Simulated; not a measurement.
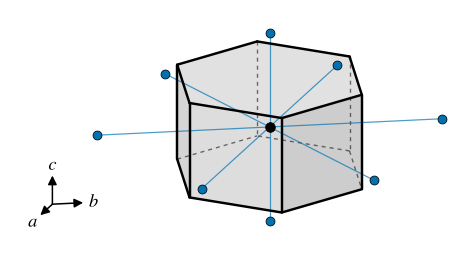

For Al2Cu, the end point of a relaxation with the program, DFT PBE, scalar-relativistic, plane waves, PAW; the starting structure was generated, so it need not be a known form of this composition: the Wigner–Seitz cell of the crystal's lattice, with lines to the lattice points that define its faces. Symmetry computed with spglib at a tolerance of 0.002 Å; standard conventional cell.

a = 4.518 Å, b = 4.518 Å, c = 2.663 Å, α = 90.00°, β = 90.00°, γ = 120.00°; space group P6/mmm, No. 191.

> Which of Fedorov's five parallelohedra is it?

A hexagonal prism: 8 faces (6 with 4 edges, 2 with 6 edges), 18 edges, 12 vertices. Its volume is that of the primitive cell, 47.1 Å³.

> Which lattice vectors do the faces bisect?

```tsv
example	length (Å)	faces	edges of each	area (Å²)
c	2.66	2	6	17.7
a + b	4.52	6	4	6.9
```

The PBE cell relaxation behind this (3 atoms in its input) took 64 s of wall time on one thread (processor not recorded). The program was a development build.
